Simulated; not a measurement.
**Geometry relaxation, with input and output: Bi2Rh (part 2 of 2)**

Continued. System: Bi2Rh (6 atoms in the cell). Method: DFT with r2SCAN, PAW plane waves, no spin polarisation; cutoff 500 eV, 5×5×5 k-mesh, Fermi–Dirac smearing of 0.05 eV. The structure is a generated one, with these elements put on the sites of a known structure type; it need not be a known phase.

Geometry of the input (Å; fractional positions):
```
-3.7804  3.7804  3.2619
3.7804  -3.7804  3.2619
3.7804  3.7804  -3.2619
Rh 0.2500  0.2500  0.0000
Rh 0.7500  0.7500  0.0000
Bi 0.6667  0.1667  0.8334
Bi 0.1667  0.3333  0.5000
Bi 0.3333  0.8333  0.1666
Bi 0.8333  0.6667  0.5000
```

Log, continued:
```
relax step   6: F+E_penalty+E_count = -62475.02711819 eV  Δ(F+E_penalty+E_count) = -1.073e-4 eV  max|allowed force component| = 3.813e-4 eV/Å  Δτ_max = 0.0010 Å  P = +0.022 GPa  Ω = 139.760 Å³  energy of the carried Pulay correction = +8.027e-3 eV  (7 SCF iters, dr2 threshold 3.76e-8 eV, accepted)
Basis set: ecut = 500 eV, 3587 PW (Γ), exchange–correlation on 180×180×180 points (64 copies of the dense FFT grid, shifted against one another)
Initial wavefunctions: pseudopotential atomic-orbital guess (no wavefunctions were taken with the density)
iter 1 solved again at ethr=1.86e-7 eV; its pass at ethr=3.10e-3 eV (dr2=1.75e-4 eV) is discarded
SCF iter   1: F=-62475.022582 eV  HF=-62475.022537 eV  |F-HF|=4.55e-5  |Δ(HF+E_count)|=         —  Δρ=2.99e-4  dr2=1.30e-5  dr2_τ=1.18e-4  ethr=1.86e-7  ⟨swp⟩=3.3  Hψ=7001  notcnv=0
preconditioner: auto → Kerker (q_TF=auto, 2.554 Å⁻¹)  [metal: Δε(μ)=0.085 eV  Ē_g=17.706 eV  σ=0.050 eV  W_gap=0.39  n_scr=42 (ndim 8)  ℏωp=27.7 eV  f_vac=0.000  D(μ)=3.39/eV (n_scr^D=18)]
SCF iter   2: F=-62475.022641 eV  HF=-62475.022631 eV  |F-HF|=9.97e-6  |Δ(HF+E_count)|=   9.42e-5  Δρ=1.54e-4  dr2=3.30e-6  dr2_τ=2.23e-6  ethr=1.38e-8  ⟨swp⟩=2.7  Hψ=1864  notcnv=0
SCF iter   3: F=-62475.022755 eV  HF=-62475.022755 eV  |F-HF|=7.12e-8  |Δ(HF+E_count)|=   1.24e-4  Δρ=1.14e-5  dr2=9.25e-8  dr2_τ=3.29e-8  ethr=3.51e-9  ⟨swp⟩=3.0  Hψ=1971  notcnv=0
SCF iter   4: F=-62475.022755 eV  HF=-62475.022755 eV  |F-HF|=1.05e-9  |Δ(HF+E_count)|=   1.28e-7  Δρ=4.20e-6  dr2=2.18e-8  dr2_τ=4.80e-9  ethr=9.84e-11  ⟨swp⟩=2.0  Hψ=1371  notcnv=0
SCF iter   5: F=-62475.022755 eV  HF=-62475.022755 eV  |F-HF|=5.24e-10  |Δ(HF+E_count)|=   1.41e-8  Δρ=1.29e-6  dr2=1.97e-9  dr2_τ=1.32e-10  ethr=2.32e-11  ⟨swp⟩=2.0  Hψ=1371  notcnv=0
SCF iter   6: F=-62475.022755 eV  HF=-62475.022755 eV  |F-HF|=7.28e-11  |Δ(HF+E_count)|=   1.91e-9  Δρ=3.26e-7  dr2=2.09e-10  dr2_τ=4.00e-12  ethr=2.10e-12  ⟨swp⟩=2.0  Hψ=1370  notcnv=0
SCF iter   7: F=-62475.022755 eV  HF=-62475.022755 eV  |F-HF|=1.46e-11  |Δ(HF+E_count)|=  1.89e-10  Δρ=8.25e-8  dr2=1.26e-11  dr2_τ=2.15e-12  ethr=1.00e-12  ⟨swp⟩=7.2  Hψ=4979  notcnv=0
SCF 7 converged in 7 iterations: F = -62475.022755 eV  dr2 = 1.26e-11
relax step   7: F+E_penalty+E_count = -62475.02275468 eV  Δ(F+E_penalty+E_count) = +4.364e-3 eV  max|allowed force component| = 6.151e-4 eV/Å  Δτ_max = 0.0000 Å  P = +0.002 GPa  Ω = 139.760 Å³  stress off target by 5.63e-3 GPa  SCF on the basis re-selected at this cell (its energy is not comparable with the rows above)  (7 SCF iters)
```

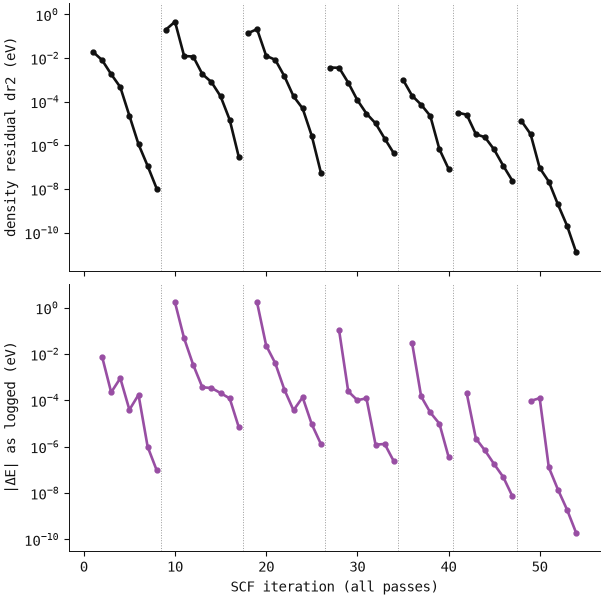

Convergence of the self-consistent field: density residual dr2 and size of the energy change against the SCF iteration. The dotted lines part the SCF passes of the relaxation: geometry steps, rejected trials and re-solves on a re-selected basis. The 7 passes take 6 to 9 iterations each, 54 in all.

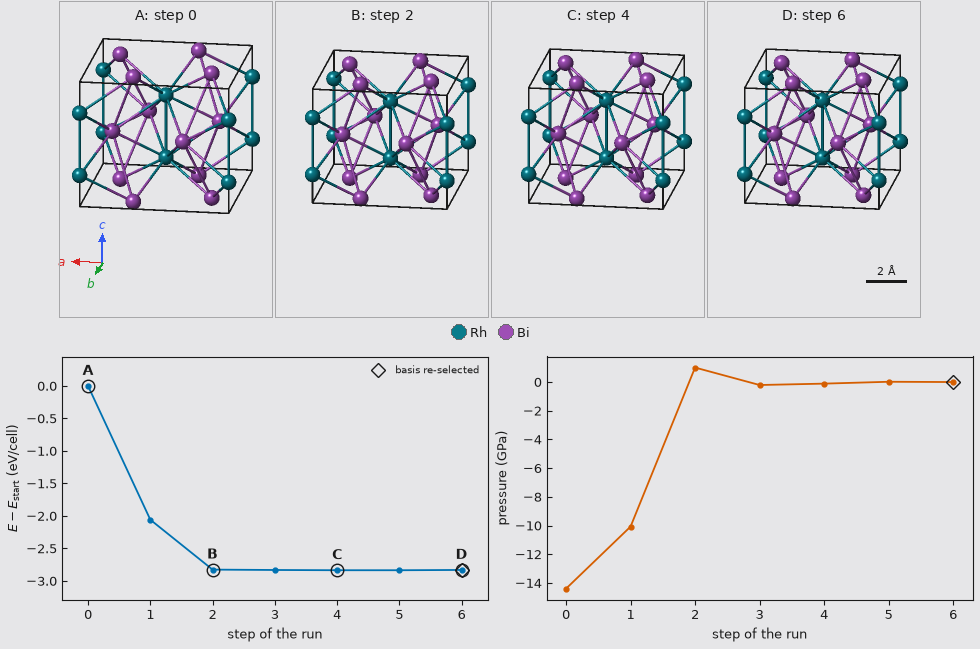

Frames of the relaxation (ball-and-stick view of the cell 2 times as large as that of the calculation, set on its symmetry axes, seen at an oblique angle) above the curves, on which the letters mark them (the first geometry is step 0 here and step 1 in the log).

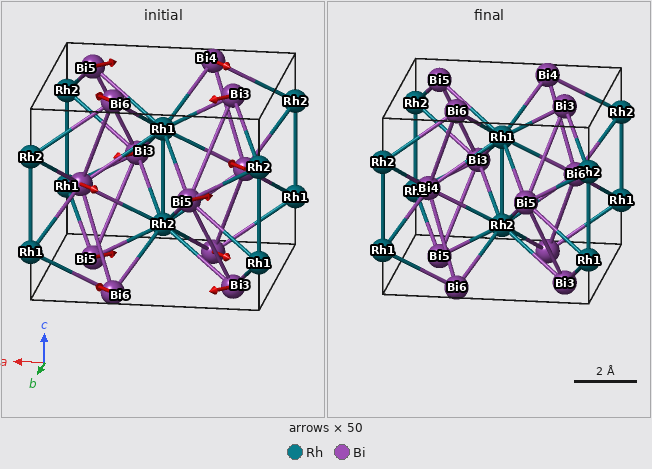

Before (left) and after (right) the relaxation, at one scale (ball-and-stick view of the cell 2 times as large as that of the calculation, set on its symmetry axes, seen at an oblique angle). The red arrows give the displacements (without the part carried along by the change of the cell), magnified 50 times. The largest moves relative to the cell, 0.020 Å, are those of Bi3, Bi4, Bi5 and Bi6. Rh stays in place. Cell: a = b 7.561 → 6.814 Å (−9.9 %), c 6.524 → 6.021 Å (−7.7 %). Volume −25.1 %. Among the contacts that change: Bi3–Bi5 3.717 → 3.393 Å, Rh1–Bi3 3.256 → 2.947 Å, Rh1–Rh2 3.262 → 3.010 Å. The space group stays I4/mcm (No. 140). Over 5 geometry steps the energy falls by 2.835 eV per cell of the calculation. Largest force component: 0.31 eV/Å at the start, 0.00061 eV/Å at the end. Pressure: −14.39 GPa at the start and 0.00 GPa at the end. A last SCF at the same geometry on a re-selected plane-wave basis shifts the energy by +4.4 meV per cell of the calculation. (Atoms are counted from 1 in the order of the input.)

```
basis re-selected at this cell: Δ(F+E_penalty+E_count) = +4.364e-3 eV, ΔP = -0.019 GPa vs the last step (what re-selecting the basis moved, of the pressure what is left beyond the Pulay correction that the steps carried, after the strain that the cell walked since its last selection, with what the two solves' SCF thresholds leave and, on support functions, any second-order correction that the steps lacked; it is no measure of the basis error at this ecutwfc). The dense FFT grid was sized anew with the basis: this SCF ran on 45×45×45 points, the steps before it on 48×48×48, so part of this shift can come from that change (see relax.cell in the input reference). This SCF's stress stands 5.63e-3 GPa from its target on what of the cell is left free (relax.cell.stress_tol is 5.00e-2 GPa) and its largest allowed force component is 6.15e-4 eV/Å (relax.f_tol is 3.00e-2 eV/Å): within both
SCF converged after 7 iterations
Free energy (F): -62475.022755 eV
Harris-Foulkes:  -62475.022755 eV  (|F-HF|=1.46e-11)
Internal energy: -62474.994238 eV  (E = F + TS)
E sigma→0 (E₀):  -62475.008496 eV
Entropy (-TS):   -0.028517 eV (-4.753 meV/atom)
Fermi energy:    15.034373 eV
--- Per-component energies (eV) ---
  E_band       = -596.388184
  E_kinetic    = 2359.997412
  E_local      = -9657.637409  (includes V_loc(G=0)·N_el)
  E_nonlocal   = 2965.708668
  E_hartree    = 3323.356324
  E_xc         = -997.279977
  E_vxc        = -1254.997290  (∫ρ·V_xc dr)
  E_paw        = -49969.530637  (= ΣΔE_a)
  E_vpaw       = -1742.180385  (= ΣTr[D̂ρ^β])
  E_aug_tail   = 0.000188  (compensation charges beyond the density's cutoff)
  E_vtau       = 86.007908  (kinetic-family band-sum trace: ∫τ·v_τ [+ j·A + Jᵃ·Aᵃ] dr)
  E_ewald      = -10502.371076
  E_core_change = 2.762270  (= ΣΔE_core)
  E_smearing   = -0.028517  (= −TS)
  E_closure    = -0.000000  (closes the sum)
  Σ components = -62475.022755   (vs F -62475.022755, Δ=0.00e0)
--- Forces (eV/Å), atoms counted from 1 ---
  atom   1  Rh    -0.00000000     0.00000000    -0.00000000
  atom   2  Rh     0.00000000    -0.00000000     0.00000000
  atom   3  Bi    -0.00061505    -0.00061505    -0.00000000
  atom   4  Bi     0.00061505    -0.00061505     0.00000000
  atom   5  Bi     0.00061505     0.00061505     0.00000000
  atom   6  Bi    -0.00061505     0.00061505    -0.00000000
  max |Σ_I F_I| component: 1.08e-18 eV/Å
--- Stress (GPa, compression-positive) ---
        0.000724       0.000000       0.000000
        0.000000       0.000724       0.000000
        0.000000      -0.000000       0.005630
  P = ⅓ Tr σ = 0.0024 GPa (0.024 kbar)
--- Band table (eV; the first three rows and the last of 18) ---
  k-point 0: bands = ["-65.0882", "-65.0789", "-32.2760", "-32.2518", "-32.2518", "-32.2390", "-32.2390", "-32.1452", "-8.8391", "-8.8032", "-8.7824", "-8.7766", "-8.7764", "-8.7764", "-8.7629", "-8.7629", "-8.7556", "-8.7288", "-8.7197", "-8.6797", "-8.6789", "-8.6764", "-8.6764", "-8.6644", "-8.6644", "-8.6226", "-8.6226", "-8.6225", "0.8438", "4.0785", "4.8889", "4.8889", "10.4491", "10.8133", "10.8133", "11.4367", "11.7195", "11.7364", "11.7364", "12.0553", "12.2085", "12.8972", "13.1748", "13.6524", "13.8869", "13.8869", "14.1747", "14.1747", "14.8658", "15.5196", "18.2118", "18.3639", "18.3639", "19.0987", "19.1833", "19.5369", "23.8715"]
  k-point 1: bands = ["-65.0882", "-65.0789", "-32.2761", "-32.2520", "-32.2517", "-32.2390", "-32.2389", "-32.1452", "-8.8427", "-8.8206", "-8.8014", "-8.7788", "-8.7728", "-8.7717", "-8.7638", "-8.7410", "-8.7408", "-8.7238", "-8.7073", "-8.6969", "-8.6896", "-8.6676", "-8.6649", "-8.6648", "-8.6617", "-8.6412", "-8.6252", "-8.6111", "1.1018", "3.8549", "4.5410", "4.9220", "10.2179", "10.8634", "11.0445", "11.0610", "11.0875", "11.7180", "11.8721", "12.2011", "12.3226", "13.2285", "13.2891", "13.7823", "13.8473", "13.8736", "14.5621", "14.8146", "15.5695", "16.0394", "17.0050", "17.4014", "18.4940", "19.1430", "19.6213", "20.3966", "23.0332"]
  k-point 2: bands = ["-65.0882", "-65.0789", "-32.2763", "-32.2525", "-32.2517", "-32.2390", "-32.2389", "-32.1452", "-8.8487", "-8.8219", "-8.8201", "-8.7886", "-8.7728", "-8.7655", "-8.7488", "-8.7383", "-8.7232", "-8.7209", "-8.7099", "-8.7018", "-8.6965", "-8.6757", "-8.6583", "-8.6581", "-8.6518", "-8.6461", "-8.6205", "-8.6130", "1.8095", "3.0599", "4.1140", "4.9768", "10.4178", "10.5112", "10.6886", "10.9422", "11.2033", "11.7520", "12.2828", "12.4096", "12.5480", "12.6779", "13.3060", "13.6032", "13.8851", "13.9504", "14.9563", "15.5424", "15.6227", "17.2849", "17.4476", "17.5796", "18.7392", "19.3415", "19.7051", "19.7313", "22.3681"]
  k-point 17: bands = ["-65.0882", "-65.0789", "-32.2765", "-32.2524", "-32.2524", "-32.2390", "-32.2390", "-32.1453", "-8.8462", "-8.8402", "-8.8254", "-8.8011", "-8.7597", "-8.7502", "-8.7467", "-8.7441", "-8.7404", "-8.7221", "-8.7009", "-8.6908", "-8.6777", "-8.6671", "-8.6590", "-8.6581", "-8.6505", "-8.6348", "-8.6298", "-8.6269", "2.6913", "3.3092", "3.6974", "4.2258", "8.8892", "8.9612", "10.2896", "10.7460", "11.4805", "12.2202", "12.3026", "12.3422", "13.0479", "13.4590", "13.6210", "13.6504", "14.1070", "15.0982", "15.8805", "16.1356", "16.7472", "16.8961", "17.9170", "17.9912", "18.6904", "19.0949", "20.9820", "21.4432", "22.0346"]
--- Relaxed structure (6 steps of the walk, 6 accepted, 1 SCFs on fresh bases) ---
  F+E_penalty+E_count = -62475.02275468 eV   max|allowed force component| = 6.151e-4 eV/Å   (the final SCF, on the basis selected at the relaxed cell)
  cell:  # Å, volume = 139.7596 Å³
    - [-3.4067758239514023, 3.4067758239514023, 3.0104716676887113]
    - [3.4067758239514023, -3.4067758239514023, 3.0104716676887113]
    - [3.4067758239514023, 3.4067758239514023, -3.0104716676887113]
  atoms:
    - { symbol: Rh, position: [0.25, 0.25, 2.0075523451014187e-19] }
    - { symbol: Rh, position: [0.7499999999999999, 0.7499999999999999, 2.0075523451014187e-19] }
    - { symbol: Bi, position: [0.6687332424130037, 0.16873324241300383, 0.8374664848260075] }
    - { symbol: Bi, position: [0.1687332424130038, 0.33126675758699603, 0.4999999999999999] }
    - { symbol: Bi, position: [0.3312667575869962, 0.8312667575869961, 0.1625335151739923] }
    - { symbol: Bi, position: [0.8312667575869963, 0.6687332424130039, 0.4999999999999999] }
--- Löwdin populations: 6 sites ---
  site symbol       q [e]
     0     Rh     17.0378
     1     Rh     17.0378
     2     Bi     14.8949
     3     Bi     14.8949
     4     Bi     14.8949
     5     Bi     14.8949
  spilling = 0.003668 (of n_electrons = 94.000000)
--- Bader charges: 6 sites ---
  site symbol  charge [e]  shift [e]
     0     Rh     -0.5149     0.0000
     1     Rh     -0.5149     0.0000
     2     Bi      0.2574     0.0000
     3     Bi      0.2574     0.0000
     4     Bi      0.2575     0.0000
     5     Bi      0.2574     0.0000
  estimated error of the sums over rays = 5.8e-4 e
```

Trajectory as extended XYZ (Å, eV, eV/Å), 7 frames, from step=1 to step=7:
```
6
Lattice="-3.7804 3.7804 3.2619 3.7804 -3.7804 3.2619 3.7804 3.7804 -3.2619" Properties=species:S:1:pos:R:3:forces:R:3 step=1 energy=-62472.19260 pressure_GPa=-14.39
Rh    0.0000    0.0000    1.6310    0.0000   0.0000   0.0000
Rh    0.0000    0.0000    4.8929    0.0000   0.0000   0.0000
Bi    1.2604    5.0408    0.0000    0.3134   0.3134   0.0000
Bi    2.5200    1.2604    0.0000   -0.3134   0.3134   0.0000
Bi    2.5200   -1.2604    3.2619   -0.3134  -0.3134   0.0000
Bi    1.2604    2.5200    3.2619    0.3134  -0.3134   0.0000
6
Lattice="-3.5959 3.5959 3.1145 3.5959 -3.5959 3.1145 3.5959 3.5959 -3.1145" Properties=species:S:1:pos:R:3:forces:R:3 step=2 energy=-62474.24994 pressure_GPa=-10.07
Rh    0.0000    0.0000    1.5572    0.0000   0.0000   0.0000
Rh    0.0000    0.0000    4.6717    0.0000   0.0000   0.0000
Bi    1.2184    4.8143    0.0000    0.1466   0.1466   0.0000
Bi    2.3776    1.2184    0.0000   -0.1466   0.1466   0.0000
Bi    2.3776   -1.2184    3.1145   -0.1466  -0.1466   0.0000
Bi    1.2184    2.3776    3.1145    0.1466  -0.1466   0.0000
6
Lattice="-3.4101 3.4101 2.9798 3.4101 -3.4101 2.9798 3.4101 3.4101 -2.9798" Properties=species:S:1:pos:R:3:forces:R:3 step=3 energy=-62475.01754 pressure_GPa=1.01
Rh    0.0000    0.0000    1.4899    0.0000   0.0000   0.0000
Rh    0.0000    0.0000    4.4697    0.0000   0.0000   0.0000
Bi    1.1592    4.5693    0.0000   -0.0902  -0.0902   0.0000
Bi    2.2509    1.1592    0.0000    0.0902  -0.0902   0.0000
Bi    2.2509   -1.1592    2.9798    0.0902   0.0902   0.0000
Bi    1.1592    2.2509    2.9798   -0.0902   0.0902   0.0000
6
Lattice="-3.4084 3.4084 3.0097 3.4084 -3.4084 3.0097 3.4084 3.4084 -3.0097" Properties=species:S:1:pos:R:3:forces:R:3 step=4 energy=-62475.02325 pressure_GPa=-0.20
Rh    0.0000    0.0000    1.5048    0.0000   0.0000   0.0000
Rh    0.0000    0.0000    4.5145    0.0000   0.0000   0.0000
Bi    1.1389    4.5473    0.0000    0.0858   0.0858   0.0000
Bi    2.2695    1.1389    0.0000   -0.0858   0.0858   0.0000
Bi    2.2695   -1.1389    3.0097   -0.0858  -0.0858   0.0000
Bi    1.1389    2.2695    3.0097    0.0858  -0.0858   0.0000
6
Lattice="-3.4088 3.4088 3.0111 3.4088 -3.4088 3.0111 3.4088 3.4088 -3.0111" Properties=species:S:1:pos:R:3:forces:R:3 step=5 energy=-62475.02701 pressure_GPa=-0.11
Rh    0.0000    0.0000    1.5055    0.0000   0.0000   0.0000
Rh    0.0000    0.0000    4.5166    0.0000   0.0000   0.0000
Bi    1.1510    4.5598    0.0000   -0.0035  -0.0035   0.0000
Bi    2.2578    1.1510    0.0000    0.0035  -0.0035   0.0000
Bi    2.2578   -1.1510    3.0111    0.0035   0.0035   0.0000
Bi    1.1510    2.2578    3.0111   -0.0035   0.0035   0.0000
6
Lattice="-3.4068 3.4068 3.0105 3.4068 -3.4068 3.0105 3.4068 3.4068 -3.0105" Properties=species:S:1:pos:R:3:forces:R:3 step=6 energy=-62475.02712 pressure_GPa=0.02
Rh    0.0000    0.0000    1.5052    0.0000   0.0000   0.0000
Rh    0.0000    0.0000    4.5157    0.0000   0.0000   0.0000
Bi    1.1497    4.5564    0.0000   -0.0004  -0.0004   0.0000
Bi    2.2571    1.1497    0.0000    0.0004  -0.0004   0.0000
Bi    2.2571   -1.1497    3.0105    0.0004   0.0004   0.0000
Bi    1.1497    2.2571    3.0105   -0.0004   0.0004   0.0000
6
Lattice="-3.4068 3.4068 3.0105 3.4068 -3.4068 3.0105 3.4068 3.4068 -3.0105" Properties=species:S:1:pos:R:3:forces:R:3 step=7 energy=-62475.02275 pressure_GPa=0.00
Rh    0.0000    0.0000    1.5052    0.0000   0.0000   0.0000
Rh    0.0000    0.0000    4.5157    0.0000   0.0000   0.0000
Bi    1.1497    4.5564    0.0000   -0.0006  -0.0006   0.0000
Bi    2.2571    1.1497    0.0000    0.0006  -0.0006   0.0000
Bi    2.2571   -1.1497    3.0105    0.0006   0.0006   0.0000
Bi    1.1497    2.2571    3.0105   -0.0006   0.0006   0.0000
```

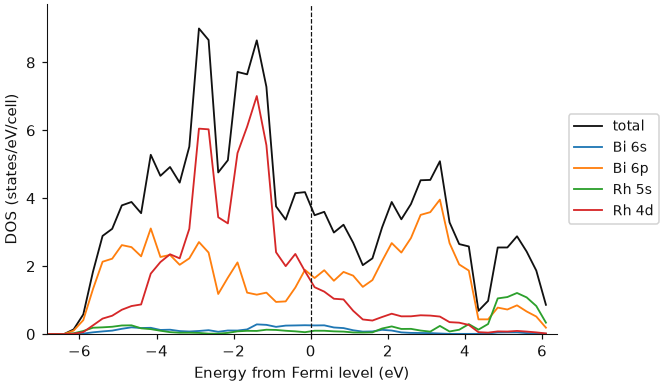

Density of states (projected on Löwdin-orthogonalised atomic shells), with energies from the Fermi level. There are states at the Fermi level: a metal at this level of theory.

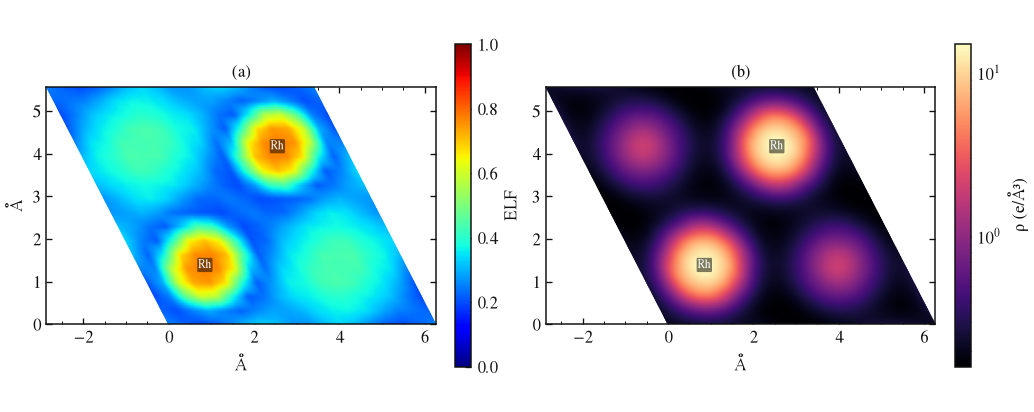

(a) electron localisation function; (b) valence pseudo-density on the plane of lattice vectors 1 and 2 of the input at fractional height 0.000 along vector 3, interpolated from points about 0.3 Å apart. The plane passes within 0.2 Å of Rh sites. The density in this plane falls to 0.16 e/Å³ at its lowest. The fields are smooth PAW fields, not the true ones close to the nuclei.

Time and hardware: the run behind this (6 atoms in its input) needed 2 min of wall time on 2 threads (processor not recorded). The command was `dft run input.yaml --threads 2 --pin off --max-ram 3584MiB --backend cpu --events-out ev --progress --plain --runs-dir out`. The program was a development build.
